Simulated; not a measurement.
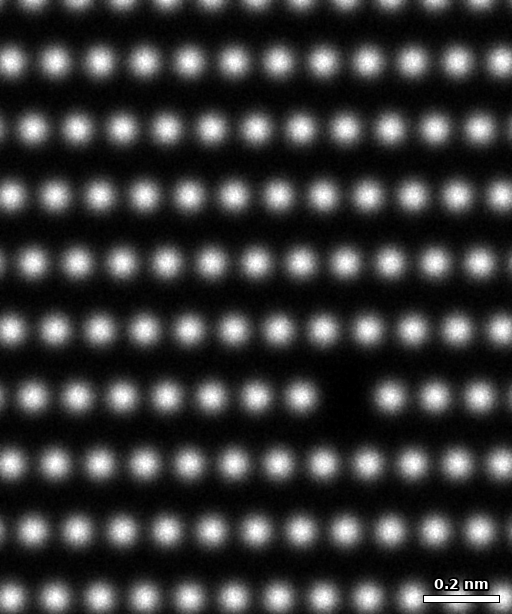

HAADF-like image of Mo (Pm-3m, No. 221) along [221]. Simulated incoherent Z contrast: every atom adds Z^1.8 spread by a probe of 0.63 Å full width; channelling and multiple scattering are left out. The probe carries 15 % of its weight in a tail 2.5 times as wide. Shot noise was added.

The sample is 1 repeat (7.8 Å) thick. One point defect was put into the perfect crystal, without relaxing the atoms around it. Brightness is counted from the darkest point of the image. Host structure: the end point of a relaxation with the program, DFT r2SCAN, scalar-relativistic, plane waves, PAW; the starting structure was generated, so it need not be a known form of this composition.

**Where is the defect (in Å from the left and the top edge), and what does its contrast suggest?**

At about 9 Å from the left and 11 Å from the top. The column has all but vanished there, which points to a vacancy or a much lighter atom. The column holds 1 atom (Mo) through the sample, and one Mo atom is missing, so its peak vanishes.

Timing: the r2SCAN cell relaxation behind this took 22 s of wall time on one thread (processor not recorded). The program was a development build.
